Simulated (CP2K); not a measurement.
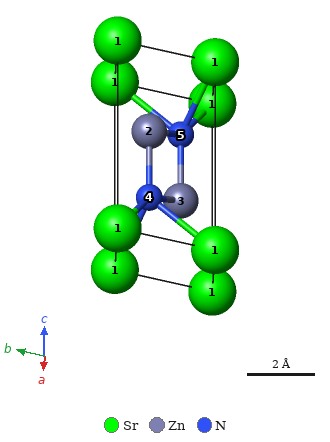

Fig. 1: The input geometry (ball-and-stick view of the cell of the calculation, seen at an oblique angle; atoms are numbered from 1 in the order of the input). An atom can appear more than once, as a periodic image. Near neighbours in the periodic cell (some may lie outside the picture): Sr has 6 N at 2.61 Å; Zn has 4 N at 2.08 to 2.14 Å; N has 3 Sr at 2.61 Å and 4 Zn at 2.08 to 2.14 Å.

**Single-point calculation of SrZn2N2**

- system: SrZn2N2 (5 atoms in the cell)
- method: DFT, PBE, Gaussian and plane waves, basis DZVP-MOLOPT-SR-GTH, GTH potentials (CP2K 2026.2)

The structure was built on a prototype by a generator; it need not be a known phase. The geometry comes from this level: r2SCAN (a point of a series of volumes). It belongs to a series of runs on one base structure; here: volume -6%.

**What the program printed**
```
y_ygdg

 CP2K| version string:                                       CP2K version 2026.2
 CP2K|            -lib tblite libvori libbqb
 CP2K| Input file name                                                   run.inp

 GLOBAL| Force Environment number                                              1
 GLOBAL| Cholesky decomposition library                                ScaLAPACK
 GLOBAL| Direct generalized diagonalization requested                          F
 GLOBAL| Matrix multiplication library                                 ScaLAPACK

 GENERATE|  Preliminary Number of Bonds generated:                             0
 GENERATE|  Achieved consistency in connectivity generation.

 *******************************************************************************
 *******************************************************************************
 **                                                                           **
 **     #####                         ##              ##                      **
 **    ##   ##            ##          ##              ##                      **
 **   ##     ##                       ##            ######                    **
 **   ##     ##  ##   ##  ##   #####  ##  ##   ####   ##    #####    #####    **
 **   ##     ##  ##   ##  ##  ##      ## ##   ##      ##   ##   ##  ##   ##   **
 **   ##  ## ##  ##   ##  ##  ##      ####     ###    ##   ######   ######    **
 **    ##  ###   ##   ##  ##  ##      ## ##      ##   ##   ##       ##        **
 **     #######   #####   ##   #####  ##  ##  ####    ##    #####   ##        **
 **           ##                                                    ##        **
 **                                                                           **
 **                                                ... make the atoms dance   **
 **                                                                           **
 **                      J. Chem. Phys. 152, 194103 (2020)                    **
 **                                                                           **
 *******************************************************************************

 TOTAL NUMBERS AND MAXIMUM NUMBERS

  Total number of            - Atomic kinds:                                   3
                             - Atoms:                                          5
                             - Shell sets:                                     5
                             - Shells:                                        30
                             - Primitive Cartesian functions:                 28
                             - Cartesian basis functions:                    103
                             - Spherical basis functions:                     90

  Maximum angular momentum of- Orbital basis functions:                        3
                             - Local part of the GTH pseudopotential:          2
                             - Non-local part of the GTH pseudopotential:      4

 SCF PARAMETERS         Density guess:                                    ATOMIC
                        --------------------------------------------------------
                        max_scf:                                              80
                        max_scf_history:                                       0
                        max_diis:                                              4
                        --------------------------------------------------------
                        eps_scf:                                        1.00E-06
                        eps_scf_history:                                0.00E+00
                        eps_diis:                                       1.00E-01
                        eps_eigval:                                     1.00E-05
                        --------------------------------------------------------
                        level_shift [a.u.]:                             0.000000
                        added MOs                                        11    0
                        --------------------------------------------------------
                        Mixing method:                            BROYDEN_MIXING
                                                charge density mixing in g-space
                        --------------------------------------------------------
                        Smear method:                                FERMI_DIRAC
                        Electronic temperature [K]:                        232.0
                        Electronic temperature [a.u.]:                  7.35E-04
                        Accuracy threshold:                             1.00E-10
                        --------------------------------------------------------
                        No outer SCF

 Extrapolation method: initial_guess

 Number of electrons:                                                         44
 Number of occupied orbitals:                                                 22
 Number of molecular orbitals:                                                33

 Number of orbital functions:                                                 90
 Number of independent orbital functions:                                     90

 SCF WAVEFUNCTION OPTIMIZATION

  ------------------------------------------------------------------------------
     1 NoMix/Diag. 0.30E+00    2.4     1.84413764      -172.4365041788 -1.72E+02
     2 Broy./Diag. 0.30E+00    3.4     0.34159081      -169.8897252287  2.55E+00
     3 Broy./Diag. 0.30E+00    3.4     0.03732062      -171.6552312099 -1.77E+00
     4 Broy./Diag. 0.30E+00    3.4     0.01892533      -171.7547465306 -9.95E-02
     5 Broy./Diag. 0.30E+00    3.4     0.00773063      -171.7284804820  2.63E-02
     6 Broy./Diag. 0.30E+00    3.4     0.00086178      -171.7351585036 -6.68E-03
     7 Broy./Diag. 0.30E+00    3.4     0.00054947      -171.7197470722  1.54E-02
     8 Broy./Diag. 0.30E+00    3.4     0.00022801      -171.7158060396  3.94E-03
     9 Broy./Diag. 0.30E+00    3.4     0.00012844      -171.7170516944 -1.25E-03
    10 Broy./Diag. 0.30E+00    3.4     0.00006206      -171.7177967523 -7.45E-04
    11 Broy./Diag. 0.30E+00    3.4     0.00002196      -171.7178839347 -8.72E-05
    12 Broy./Diag. 0.30E+00    3.4     0.00000722      -171.7178568497  2.71E-05
    13 Broy./Diag. 0.30E+00    3.4     0.00000087      -171.7178602014 -3.35E-06

  *** SCF run converged in    13 steps ***

  Electronic density on regular grids:        -43.9999999536        0.0000000464
  Core density on regular grids:               43.9999999963       -0.0000000037
  Total charge density on r-space grids:        0.0000000427
  Total charge density g-space grids:           0.0000000427

  Overlap energy of the core charge distribution:               0.00000000440245
  Self energy of the core charge distribution:               -267.77157426155253
  Core Hamiltonian energy:                                     78.62308325565004
  Hartree energy:                                              45.09628931265942
  Exchange-correlation energy:                                -27.66565851254762
  Electronic entropic energy:                                  -0.00000000000244
  Fermi energy:                                                 0.31005184375093

  Total energy:                                              -171.71786020139066
  Total energy (extrapolated to T->0):                       -171.71786020138944

 ENERGY| Total FORCE_EVAL ( QS ) energy [hartree]           -171.717856104782385

 FORCES| Atomic forces [hartree/bohr]
 FORCES|   Atom     x               y               z               |f|
 FORCES|      1 -2.10841230E-13 -4.11880769E-08  2.72323868E-08   4.93767209E-08
 FORCES|      2 -2.00888019E-06  1.13440869E-06  3.00205459E-03   3.00205548E-03
 FORCES|      3  2.00888195E-06 -1.18416149E-06 -3.00211358E-03   3.00211449E-03
 FORCES|      4 -1.53986498E-06  1.05233076E-06 -8.10539485E-03   8.10539507E-03
 FORCES|      5  1.53986438E-06 -9.61410780E-07  8.10542668E-03   8.10542688E-03
 FORCES| Sum     9.50104107E-13 -2.08971317E-11  6.75667994E-11
 FORCES| Total atomic force                                       7.07309352E-11

 STRESS| Analytical stress tensor [bar]
 STRESS|                        x                   y                   z
 STRESS|      x        1.42855590705E+05   1.48089853853E+01   2.11264458616E+00
 STRESS|      y        1.48089853853E+01   1.42872391111E+05  -1.12713418568E+00
 STRESS|      z        2.11264458616E+00  -1.12713418568E+00   1.39566379240E+05
 STRESS| 1/3 Trace                                             1.41764787019E+05
 STRESS| Determinant                                           2.84856649276E+15

 STRESS| Eigenvectors and eigenvalues of the analytical stress tensor [bar]
 STRESS|                        1                   2                   3
 STRESS| Eigenvalues   1.39566377492E+05   1.42846967100E+05   1.42881016463E+05
 STRESS|      x          -0.000643842612      0.864113371096      0.503296798479
 STRESS|      y           0.000343818469     -0.503296681764      0.864113610537
 STRESS|      z           0.999999733628      0.000729395899      0.000026945714
```

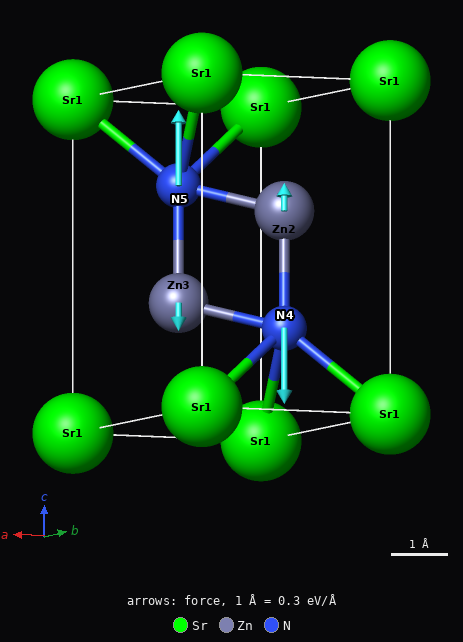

Fig. 2: Forces on the atoms as teal arrows (ball-and-stick view of the cell of the calculation, seen at an oblique angle; atoms are numbered from 1 in the order of the input). The largest act on N4, N5 (0.42 eV/Å); Zn2, Zn3 (0.15 eV/Å). The geometry is not a stationary point of this energy.

The run was set up as follows.

**The input**
```
&GLOBAL
 PROJECT run
 RUN_TYPE ENERGY_FORCE
 PRINT_LEVEL LOW
&END GLOBAL
&FORCE_EVAL
 METHOD QS
 STRESS_TENSOR ANALYTICAL
 &DFT
  BASIS_SET_FILE_NAME BASIS_MOLOPT
  POTENTIAL_FILE_NAME GTH_POTENTIALS
  &QS
   EXTRAPOLATION USE_GUESS
  &END QS
  &MGRID
   CUTOFF 500
   REL_CUTOFF 50
  &END MGRID
  &XC
   &XC_FUNCTIONAL PBE
   &END XC_FUNCTIONAL
  &END XC
  &KPOINTS
   SCHEME MONKHORST-PACK 5 5 5
   SYMMETRY F
   FULL_GRID F
  &END KPOINTS
  &SCF
   ADDED_MOS 11
   EPS_SCF 1e-6
   MAX_SCF 80
   &DIAGONALIZATION
   &END DIAGONALIZATION
   &MIXING
    METHOD BROYDEN_MIXING
    ALPHA 0.3
   &END MIXING
   &SMEAR
    METHOD FERMI_DIRAC
    ELECTRONIC_TEMPERATURE [K] 232
   &END SMEAR
   &PRINT
    &ITERATION_INFO
    &END ITERATION_INFO
   &END PRINT
  &END SCF
 &END DFT
 &SUBSYS
  &CELL
   A 3.45535849 0.00000000 0.00000000
   B -1.72767924 2.99242823 0.00000000
   C -0.00000000 -0.00000000 6.09728694
  &END CELL
  &COORD
   SCALED
   Sr 0.00000000 -0.00000000 -0.00000000
   Zn 0.33333333 0.66666667 0.62860760
   Zn 0.66666667 0.33333333 0.37139240
   N 0.33333333 0.66666667 0.27684277
   N 0.66666667 0.33333333 0.72315723
  &END COORD
  &KIND Sr
   BASIS_SET DZVP-MOLOPT-SR-GTH
   POTENTIAL GTH-PBE
  &END KIND
  &KIND Zn
   BASIS_SET DZVP-MOLOPT-SR-GTH
   POTENTIAL GTH-PBE
  &END KIND
  &KIND N
   BASIS_SET DZVP-MOLOPT-SR-GTH
   POTENTIAL GTH-PBE
  &END KIND
 &END SUBSYS
 &PRINT
  &STRESS_TENSOR
  &END STRESS_TENSOR
  &FORCES
  &END FORCES
 &END PRINT
&END FORCE_EVAL
```

Command:
```bash
cp2k.psmp -i run.inp
```

**Results in brief**

| quantity | value |
| --- | --- |
| outcome | converged |
| space group (tolerance 0.01 Å) | P-3m1 (164) |
| free energy | −4672.6809 eV |
| pressure | 14.18 GPa |
| largest force (length of the vector) | 0.417 eV/Å |
| hardware | 2 threads of Arm Neoverse N1, 24 GiB of memory available, shared host |
| wall time | 53 s (CPU time 91 s) |
| peak memory | 0.41 GiB |

**Remarks**

The cell is under a pressure of 14.2 GPa at this level, so it is not at its equilibrium volume.
